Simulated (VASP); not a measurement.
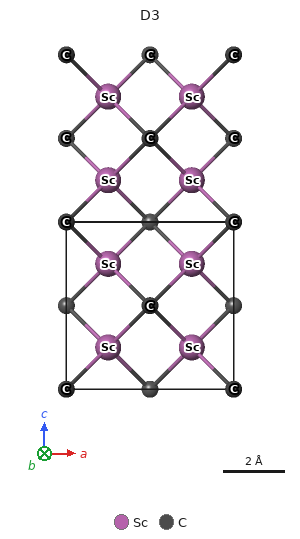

Crystalline Sc2C (a generated structure, set up in Fm-3m), relaxed (cell and atoms) with several dispersion corrections. The picture shows the result with D3. A ball-and-stick model of the conventional cell (4 times the calculation's cell), repeated 1 × 1 × 2 with one cell outlined, seen along the b axis. Lengths and directions refer to the drawn axes.

Computed with VASP 6.6.1: PBEsol, VASP PAW PBE potentials, recommended. Settings: plane-wave cutoff 600 eV; k-point mesh 8 × 8 × 8; occupations fermi-dirac; smearing width 0.05 eV; no spin polarisation.

| dispersion correction | volume (Å³/atom) | a (Å) |
| --- | --- | --- |
| D3 | 14.279 | 5.554 |
| rVV10 | 14.483 | 5.581 |
| D3(BJ) | 14.037 | 5.523 |
| D4 | 14.293 | 5.556 |
| none | ? | ? |

**Estimate the missing row from the others, and compare with the calculation.**

With none the volume is the largest of the series, above rVV10 (14.483). The calculation gives 14.530 Å³/atom (a = 5.587 Å). In order of volume: D3(BJ) < D3 < D4 < rVV10 < none; the spread is 3.5 %.

Run times: 5 timed runs behind this (inputs of 3 atoms) took 61 s to 3.1 min of wall time each (median 66 s), on one MPI rank of Intel Xeon Platinum 8488C (Sapphire Rapids). Among them: PBEsol cell relaxation, 61 s; PBEsol+D4 cell relaxation, 67 s. Each time covers all that its run computed. The hosts were shared, so the times are rough.
